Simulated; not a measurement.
Geometry relaxation of HgSe (part 1 of 3)

System: HgSe (6 atoms in the cell).
Method: DFT PBE, scalar-relativistic, plane waves, PAW, no spin polarisation.

The structure was made by a generator, so it may or may not be a known phase. Figures and captions count atoms from 1; the log counts them from 0 in places.

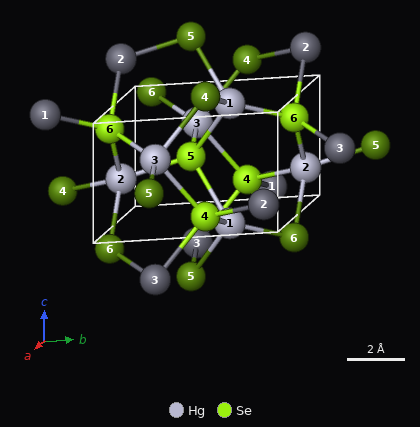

*The input geometry (ball-and-stick view of the cell of the calculation, seen slightly off an axis; neighbours outside the cell are drawn fainter; atoms are numbered from 1 in the order of the input).*

Near neighbours in the crystal (not all of them lie inside the picture): Hg has 4 Se at 2.63 to 2.86 Å; Se has 4 Hg at 2.63 to 2.86 Å.

Input:
```yaml
crystal:
  lattice:
    - [6.8689739027, 2.89e-08, 0.0]
    - [-3.4344869763, 5.9487058832, 0.0]
    - [0.0, 0.0, 4.3438999]
  atoms:
    - { symbol: Hg, position: [0.663758, 0.663758, 0.0] }
    - { symbol: Hg, position: [0.336242, 0.0, 0.3333333333] }
    - { symbol: Hg, position: [0.0, 0.336242, 0.6666666667] }
    - { symbol: Se, position: [0.0, 0.607633, 0.1666666667] }
    - { symbol: Se, position: [0.392367, 0.392367, 0.5] }
    - { symbol: Se, position: [0.607633, 0.0, 0.8333333333] }
basis:
  ecutwfc: 420
kpoints:
  mp_grid: { grid: [6, 6, 10] }
hamiltonian:
  xc: pbe
scf:
  occupations: { method: fermi_dirac, width: 0.15 }
output:
  forces: true
  stress: true
  eigenvalues: true
relax:
  adjacent_minimum: "off"
  f_tol: 0.001
  max_steps: 60
  cell: { stress_tol: 0.01 }
```

Run as:
```bash
dft run input.yaml --threads 4 --pin off --max-ram 8192MiB --backend cpu --events-out ev --progress --plain --runs-dir out
```

Output:
```
band count auto-derived: 66 (N_el = 108.0; filled up to band 54; 65 by the electrons, moments and atoms)
Engine: dft, aarch64-unknown-linux-gnu
Pseudopotentials: kind: paw
Pseudopotential: Hg, paw, valence charge 20, recommended cutoff 420 eV (normal), Hg.paw
Pseudopotential: Se, paw, valence charge 16, recommended cutoff 420 eV (normal), Se.paw
Functional definition: PBE
  parameter kappa = 0.804
  parameter beta = 0.06672455060314922
  exchange = pbe_x(kappa = kappa, mu = beta*pi^2/3)
  correlation = pbe_c(beta = beta)
Crystal: 6 atoms, lattice volume = 177.498 Å³
Basis set: ecut = 420 eV, 3495 PW (Γ), exchange–correlation on 96×96×60 points (8 copies of the dense FFT grid, shifted against one another)
Bands: 66, of which v1, the nominal top of the filled ones, is band 54 counted from 1 (53 counted from 0)
Symmetry: 6 space group operations
Space group: P3121 (ITA 152), of the structure as read, at distance tolerance 5.6e-5 Å
k-points: 54 of 360 (time reversal used)
Non-local potential: Hg, projectors of the file, l = 0: 3, l = 1: 2, l = 2: 2, l = 3: 1
Non-local potential: Se, projectors of the file, l = 0: 2, l = 1: 2, l = 2: 3, l = 3: 1
PAW form: soft (Blöchl's): semilocal exchange-correlation on the pseudo side does not see the compensation charge
PAW one-centre angular grid: Hg, 590 points (default); XC on 64 Gauss nodes
PAW one-centre angular grid: Se, 590 points (default); XC on 64 Gauss nodes
Initial density: superposition of atomic densities (neutral atoms: chi_scale 0, normalization atom), corrected by the library's trained network
Initial wavefunctions: pseudopotential atomic-orbital guess
Functional: x = pbe(κ = 0.804, μ = 0.2195149727645171), c = pbe(β = 0.06672455060314922)
SCF iter   1: F=—  HF=-57848.517895 eV  |F-HF|=—  |Δ(HF+E_count)|=         —  Δρ=1.24e-3  dr2=3.91e-3  ethr=1.77e-3  ⟨swp⟩=6.5  Hψ=12838  notcnv=0  defer=49
preconditioner: auto → none  [metal: Δε(μ)=0.294 eV  Ē_g=10.901 eV  σ=0.150 eV  W_gap=0.39  n_scr=44 (ndim 8)  ℏωp=20.5 eV  f_vac=0.171  D(μ)=0.20/eV (n_scr^D=0)  sad-step TF]
SCF iter   2: F=—  HF=-57848.520914 eV  |F-HF|=—  |Δ(HF+E_count)|=   3.02e-3  Δρ=8.48e-4  dr2=2.14e-3  ethr=3.62e-6  ⟨swp⟩=2.0  Hψ=5555  notcnv=0  defer=49
SCF iter   3: F=—  HF=-57848.520896 eV  |F-HF|=—  |Δ(HF+E_count)|=   1.78e-5  Δρ=4.32e-4  dr2=4.69e-4  ethr=1.98e-6  ⟨swp⟩=2.0  Hψ=4894  notcnv=0  defer=49
SCF iter   4: F=—  HF=-57848.520790 eV  |F-HF|=—  |Δ(HF+E_count)|=   1.06e-4  Δρ=1.53e-4  dr2=3.25e-5  ethr=4.34e-7  ⟨swp⟩=2.0  Hψ=4722  notcnv=0  defer=49
SCF iter   5: F=—  HF=-57848.520759 eV  |F-HF|=—  |Δ(HF+E_count)|=   3.09e-5  Δρ=6.53e-5  dr2=9.94e-6  ethr=3.01e-8  ⟨swp⟩=2.0  Hψ=4877  notcnv=0  defer=49
SCF iter   6: F=—  HF=-57848.520760 eV  |F-HF|=—  |Δ(HF+E_count)|=   6.44e-7  Δρ=1.77e-5  dr2=4.69e-7  ethr=9.20e-9  ⟨swp⟩=2.0  Hψ=4782  notcnv=0  defer=49
SCF iter   7: F=-57848.520760 eV  HF=-57848.520760 eV  |F-HF|=5.51e-8  |Δ(HF+E_count)|=   9.32e-8  Δρ=6.29e-6  dr2=8.22e-8  ethr=9.26e-11  ⟨swp⟩=10.6  Hψ=15810  notcnv=0
SCF 1 converged in 7 iterations: F = -57848.520760 eV  dr2 = 8.22e-8
  greatest PAW one-centre occupation: 1.000 electrons in one spin orbital (limit 2), on the Hg atom at site 2 (counted from 0), in its partial waves of l = 0
relax step   1: F+E_penalty+E_count = -57848.52075993 eV  Δ(F+E_penalty+E_count) = +0.000e0 eV  max|allowed force component| = 7.505e-3 eV/Å  Δτ_max = 0.0000 Å  P = +0.015 GPa  Ω = 177.498 Å³  (7 SCF iters, dr2 threshold 1.00e-7 eV, accepted)
Crystal: 6 atoms, lattice volume = 177.675 Å³
Basis set: ecut = 420 eV, 3519 PW (Γ), exchange–correlation on 96×96×60 points (8 copies of the dense FFT grid, shifted against one another)
Initial density: handed on by an earlier stage of this run
Initial wavefunctions: those handed on with the density
iter 1 solved again at ethr=3.07e-8 eV; its pass at ethr=3.10e-3 eV (dr2=3.32e-5 eV) is discarded
SCF iter   1: F=—  HF=-57848.520809 eV  |F-HF|=—  |Δ(HF+E_count)|=         —  Δρ=2.02e-4  dr2=3.24e-5  ethr=3.07e-8  ⟨swp⟩=2.6  Hψ=14201  notcnv=0
preconditioner: auto → none  [metal: Δε(μ)=0.294 eV  Ē_g=10.892 eV  σ=0.150 eV  W_gap=0.39  n_scr=44 (ndim 8)  ℏωp=20.5 eV  f_vac=0.169  D(μ)=0.20/eV (n_scr^D=0)]
SCF iter   2: F=—  HF=-57848.520770 eV  |F-HF|=—  |Δ(HF+E_count)|=   3.91e-5  Δρ=8.94e-5  dr2=5.02e-6  ethr=3.00e-8  ⟨swp⟩=2.0  Hψ=4860  notcnv=0
SCF iter   3: F=—  HF=-57848.520784 eV  |F-HF|=—  |Δ(HF+E_count)|=   1.37e-5  Δρ=4.21e-5  dr2=1.04e-6  ethr=4.65e-9  ⟨swp⟩=2.0  Hψ=4862  notcnv=0
SCF iter   4: F=—  HF=-57848.520784 eV  |F-HF|=—  |Δ(HF+E_count)|=   1.06e-8  Δρ=8.98e-6  dr2=5.50e-8  ethr=9.66e-10  ⟨swp⟩=2.0  Hψ=4859  notcnv=0
SCF iter   5: F=—  HF=-57848.520784 eV  |F-HF|=—  |Δ(HF+E_count)|=   9.91e-9  Δρ=1.94e-6  dr2=6.93e-9  ethr=5.09e-11  ⟨swp⟩=2.0  Hψ=5022  notcnv=0
SCF iter   6: F=-57848.520784 eV  HF=-57848.520784 eV  |F-HF|=1.31e-10  |Δ(HF+E_count)|=   1.04e-9  Δρ=6.18e-7  dr2=4.85e-10  ethr=3.26e-12  ⟨swp⟩=4.0  Hψ=11153  notcnv=0
SCF 2 converged in 6 iterations: F = -57848.520784 eV  dr2 = 4.85e-10
  greatest PAW one-centre occupation: 1.000 electrons in one spin orbital (limit 2), on the Hg atom at site 1 (counted from 0), in its partial waves of l = 0
relax step   2: F+E_penalty+E_count = -57848.52078378 eV  Δ(F+E_penalty+E_count) = -2.385e-5 eV  max|allowed force component| = 4.374e-3 eV/Å  Δτ_max = 0.0031 Å  P = -0.023 GPa  Ω = 177.675 Å³  energy of the carried Pulay correction = -3.077e-5 eV  (6 SCF iters, dr2 threshold 3.52e-9 eV, accepted)
Crystal: 6 atoms, lattice volume = 177.720 Å³
iter 1 solved again at ethr=2.31e-7 eV; its pass at ethr=3.10e-3 eV (dr2=2.49e-4 eV) is discarded
SCF iter   1: F=—  HF=-57848.520954 eV  |F-HF|=—  |Δ(HF+E_count)|=         —  Δρ=6.04e-4  dr2=3.12e-4  ethr=2.31e-7  ⟨swp⟩=2.8  Hψ=13509  notcnv=0
preconditioner: auto → none  [metal: Δε(μ)=0.294 eV  Ē_g=10.888 eV  σ=0.150 eV  W_gap=0.39  n_scr=44 (ndim 8)  ℏωp=20.5 eV  f_vac=0.169  D(μ)=0.20/eV (n_scr^D=0)]
SCF iter   2: F=—  HF=-57848.520898 eV  |F-HF|=—  |Δ(HF+E_count)|=   5.68e-5  Δρ=2.76e-4  dr2=6.99e-5  ethr=2.31e-7  ⟨swp⟩=2.2  Hψ=5411  notcnv=0
SCF iter   3: F=—  HF=-57848.520846 eV  |F-HF|=—  |Δ(HF+E_count)|=   5.17e-5  Δρ=1.63e-4  dr2=1.00e-5  ethr=6.47e-8  ⟨swp⟩=2.0  Hψ=4866  notcnv=0
SCF iter   4: F=—  HF=-57848.520829 eV  |F-HF|=—  |Δ(HF+E_count)|=   1.67e-5  Δρ=4.92e-5  dr2=1.17e-6  ethr=9.27e-9  ⟨swp⟩=2.8  Hψ=5247  notcnv=0
SCF iter   5: F=—  HF=-57848.520841 eV  |F-HF|=—  |Δ(HF+E_count)|=   1.12e-5  Δρ=1.05e-5  dr2=7.91e-8  ethr=1.08e-9  ⟨swp⟩=2.0  Hψ=4864  notcnv=0
SCF iter   6: F=-57848.520841 eV  HF=-57848.520841 eV  |F-HF|=9.31e-10  |Δ(HF+E_count)|=   8.15e-9  Δρ=1.61e-6  dr2=1.86e-9  ethr=1.74e-12  ⟨swp⟩=3.1  Hψ=14414  notcnv=0
SCF 3 converged in 6 iterations: F = -57848.520841 eV  dr2 = 1.86e-9
relax step   3: F+E_penalty+E_count = -57848.52084060 eV  Δ(F+E_penalty+E_count) = -5.683e-5 eV  max|allowed force component| = 1.071e-2 eV/Å  Δτ_max = 0.0095 Å  P = -0.052 GPa  Ω = 177.720 Å³  energy of the carried Pulay correction = -3.860e-5 eV  (6 SCF iters, dr2 threshold 1.88e-9 eV, accepted)
Crystal: 6 atoms, lattice volume = 177.665 Å³
iter 1 solved again at ethr=4.57e-8 eV; its pass at ethr=3.10e-3 eV (dr2=4.94e-5 eV) is discarded
SCF iter   1: F=—  HF=-57848.520975 eV  |F-HF|=—  |Δ(HF+E_count)|=         —  Δρ=2.73e-4  dr2=6.41e-5  ethr=4.57e-8  ⟨swp⟩=2.9  Hψ=14810  notcnv=0
preconditioner: auto → none  [metal: Δε(μ)=0.294 eV  Ē_g=10.890 eV  σ=0.150 eV  W_gap=0.38  n_scr=44 (ndim 8)  ℏωp=20.5 eV  f_vac=0.168  D(μ)=0.20/eV (n_scr^D=0)]
SCF iter   2: F=—  HF=-57848.520927 eV  |F-HF|=—  |Δ(HF+E_count)|=   4.81e-5  Δρ=1.27e-4  dr2=1.43e-5  ethr=4.57e-8  ⟨swp⟩=2.0  Hψ=4863  notcnv=0
SCF iter   3: F=—  HF=-57848.520928 eV  |F-HF|=—  |Δ(HF+E_count)|=   5.89e-7  Δρ=7.56e-5  dr2=2.07e-6  ethr=1.32e-8  ⟨swp⟩=2.0  Hψ=4863  notcnv=0
SCF iter   4: F=—  HF=-57848.520928 eV  |F-HF|=—  |Δ(HF+E_count)|=   5.18e-8  Δρ=2.07e-5  dr2=2.16e-7  ethr=1.92e-9  ⟨swp⟩=2.8  Hψ=5952  notcnv=0
SCF iter   5: F=-57848.520928 eV  HF=-57848.520928 eV  |F-HF|=2.26e-10  |Δ(HF+E_count)|=   4.47e-9  Δρ=4.20e-6  dr2=1.05e-8  ethr=1.61e-11  ⟨swp⟩=3.0  Hψ=14073  notcnv=0
SCF 4 converged in 5 iterations: F = -57848.520928 eV  dr2 = 1.05e-8
relax step   4: F+E_penalty+E_count = -57848.52092783 eV  Δ(F+E_penalty+E_count) = -8.722e-5 eV  max|allowed force component| = 7.440e-3 eV/Å  Δτ_max = 0.0045 Å  P = -0.037 GPa  Ω = 177.665 Å³  energy of the carried Pulay correction = -2.900e-5 eV  (5 SCF iters, dr2 threshold 1.74e-8 eV, accepted)
Crystal: 6 atoms, lattice volume = 177.417 Å³
iter 1 solved again at ethr=1.85e-6 eV; its pass at ethr=3.10e-3 eV (dr2=2.00e-3 eV) is discarded
SCF iter   1: F=—  HF=-57848.521907 eV  |F-HF|=—  |Δ(HF+E_count)|=         —  Δρ=1.71e-3  dr2=2.56e-3  ethr=1.85e-6  ⟨swp⟩=2.5  Hψ=15433  notcnv=0
preconditioner: auto → none  [metal: Δε(μ)=0.303 eV  Ē_g=10.893 eV  σ=0.150 eV  W_gap=0.38  n_scr=44 (ndim 8)  ℏωp=20.5 eV  f_vac=0.166  D(μ)=0.19/eV (n_scr^D=0)]
SCF iter   2: F=—  HF=-57848.521400 eV  |F-HF|=—  |Δ(HF+E_count)|=   5.07e-4  Δρ=7.89e-4  dr2=5.88e-4  ethr=1.85e-6  ⟨swp⟩=2.0  Hψ=4863  notcnv=0
SCF iter   3: F=—  HF=-57848.521292 eV  |F-HF|=—  |Δ(HF+E_count)|=   1.08e-4  Δρ=4.78e-4  dr2=8.31e-5  ethr=5.45e-7  ⟨swp⟩=2.0  Hψ=4863  notcnv=0
SCF iter   4: F=—  HF=-57848.521246 eV  |F-HF|=—  |Δ(HF+E_count)|=   4.66e-5  Δρ=1.24e-4  dr2=8.83e-6  ethr=7.69e-8  ⟨swp⟩=2.4  Hψ=5165  notcnv=0
SCF iter   5: F=—  HF=-57848.521235 eV  |F-HF|=—  |Δ(HF+E_count)|=   1.05e-5  Δρ=2.64e-5  dr2=3.97e-7  ethr=8.17e-9  ⟨swp⟩=2.0  Hψ=4888  notcnv=0
SCF iter   6: F=-57848.521235 eV  HF=-57848.521235 eV  |F-HF|=3.36e-9  |Δ(HF+E_count)|=   1.07e-7  Δρ=3.56e-6  dr2=1.08e-8  ethr=1.00e-11  ⟨swp⟩=3.3  Hψ=15574  notcnv=0
SCF 5 converged in 6 iterations: F = -57848.521235 eV  dr2 = 1.08e-8
relax step   5: F+E_penalty+E_count = -57848.52123532 eV  Δ(F+E_penalty+E_count) = -3.075e-4 eV  max|allowed force component| = 2.133e-3 eV/Å  Δτ_max = 0.0280 Å  P = +0.033 GPa  Ω = 177.417 Å³  energy of the carried Pulay correction = +1.410e-5 eV  (6 SCF iters, dr2 threshold 1.08e-8 eV, accepted)
Crystal: 6 atoms, lattice volume = 177.647 Å³
iter 1 solved again at ethr=6.91e-7 eV; its pass at ethr=3.10e-3 eV (dr2=7.47e-4 eV) is discarded
SCF iter   1: F=—  HF=-57848.521606 eV  |F-HF|=—  |Δ(HF+E_count)|=         —  Δρ=8.19e-4  dr2=6.39e-4  ethr=6.91e-7  ⟨swp⟩=3.0  Hψ=16516  notcnv=0
preconditioner: auto → none  [metal: Δε(μ)=0.459 eV  Ē_g=10.889 eV  σ=0.150 eV  W_gap=0.46  n_scr=44 (ndim 8)  ℏωp=20.5 eV  f_vac=0.167  D(μ)=0.18/eV (n_scr^D=0)]
SCF iter   2: F=—  HF=-57848.521474 eV  |F-HF|=—  |Δ(HF+E_count)|=   1.32e-4  Δρ=3.70e-4  dr2=1.41e-4  ethr=5.91e-7  ⟨swp⟩=2.0  Hψ=4864  notcnv=0
SCF iter   3: F=—  HF=-57848.521449 eV  |F-HF|=—  |Δ(HF+E_count)|=   2.52e-5  Δρ=2.23e-4  dr2=1.86e-5  ethr=1.30e-7  ⟨swp⟩=2.0  Hψ=4863  notcnv=0
SCF iter   4: F=—  HF=-57848.521411 eV  |F-HF|=—  |Δ(HF+E_count)|=   3.80e-5  Δρ=5.67e-5  dr2=2.10e-6  ethr=1.72e-8  ⟨swp⟩=2.3  Hψ=4972  notcnv=0
SCF iter   5: F=—  HF=-57848.521408 eV  |F-HF|=—  |Δ(HF+E_count)|=   2.69e-6  Δρ=1.28e-5  dr2=1.39e-7  ethr=1.94e-9  ⟨swp⟩=2.0  Hψ=4892  notcnv=0
SCF iter   6: F=-57848.521408 eV  HF=-57848.521408 eV  |F-HF|=1.99e-9  |Δ(HF+E_count)|=   2.45e-8  Δρ=2.63e-6  dr2=5.26e-9  ethr=1.26e-11  ⟨swp⟩=3.3  Hψ=14319  notcnv=0
SCF 6 converged in 6 iterations: F = -57848.521408 eV  dr2 = 5.26e-9
relax step   6: F+E_penalty+E_count = -57848.52140812 eV  Δ(F+E_penalty+E_count) = -1.728e-4 eV  max|allowed force component| = 1.830e-3 eV/Å  Δτ_max = 0.0127 Å  P = +0.003 GPa  Ω = 177.647 Å³  energy of the carried Pulay correction = -2.590e-5 eV  (6 SCF iters, dr2 threshold 1.36e-8 eV, accepted)
Crystal: 6 atoms, lattice volume = 177.743 Å³
iter 1 solved again at ethr=3.14e-6 eV; its pass at ethr=3.10e-3 eV (dr2=3.40e-3 eV) is discarded
SCF iter   1: F=—  HF=-57848.522506 eV  |F-HF|=—  |Δ(HF+E_count)|=         —  Δρ=2.08e-3  dr2=3.84e-3  ethr=3.14e-6  ⟨swp⟩=2.1  Hψ=15524  notcnv=0
preconditioner: auto → none  [metal: Δε(μ)=0.503 eV  Ē_g=10.884 eV  σ=0.150 eV  W_gap=0.48  n_scr=44 (ndim 8)  ℏωp=20.5 eV  f_vac=0.165  D(μ)=0.17/eV (n_scr^D=0)]
SCF iter   2: F=—  HF=-57848.521726 eV  |F-HF|=—  |Δ(HF+E_count)|=   7.80e-4  Δρ=9.55e-4  dr2=8.81e-4  ethr=3.14e-6  ⟨swp⟩=2.0  Hψ=4865  notcnv=0
SCF iter   3: F=—  HF=-57848.521567 eV  |F-HF|=—  |Δ(HF+E_count)|=   1.59e-4  Δρ=5.77e-4  dr2=1.25e-4  ethr=8.16e-7  ⟨swp⟩=2.0  Hψ=4863  notcnv=0
SCF iter   4: F=—  HF=-57848.521571 eV  |F-HF|=—  |Δ(HF+E_count)|=   4.14e-6  Δρ=1.59e-4  dr2=1.58e-5  ethr=1.16e-7  ⟨swp⟩=2.6  Hψ=5658  notcnv=0
SCF iter   5: F=—  HF=-57848.521511 eV  |F-HF|=—  |Δ(HF+E_count)|=   6.04e-5  Δρ=3.51e-5  dr2=6.68e-7  ethr=1.46e-8  ⟨swp⟩=2.0  Hψ=4889  notcnv=0
SCF iter   6: F=—  HF=-57848.521531 eV  |F-HF|=—  |Δ(HF+E_count)|=   2.04e-5  Δρ=5.03e-6  dr2=1.86e-8  ethr=6.19e-10  ⟨swp⟩=2.1  Hψ=5021  notcnv=0
SCF iter   7: F=—  HF=-57848.521531 eV  |F-HF|=—  |Δ(HF+E_count)|=   9.91e-9  Δρ=8.05e-7  dr2=5.53e-10  ethr=1.72e-11  ⟨swp⟩=2.2  Hψ=5957  notcnv=0
SCF iter   8: F=-57848.521531 eV  HF=-57848.521531 eV  |F-HF|=2.18e-11  |Δ(HF+E_count)|=  2.11e-10  Δρ=1.79e-7  dr2=2.75e-11  ethr=1.00e-12  ⟨swp⟩=4.0  Hψ=12554  notcnv=0
SCF 7 converged in 8 iterations: F = -57848.521531 eV  dr2 = 2.75e-11
```

Cost: the PBE cell relaxation behind this (6 atoms in its input) needed 3.4 min on 4 threads of Arm Neoverse V2, with a peak memory of 0.88 GiB. The host was shared, so the time is rough. The program was a development build.
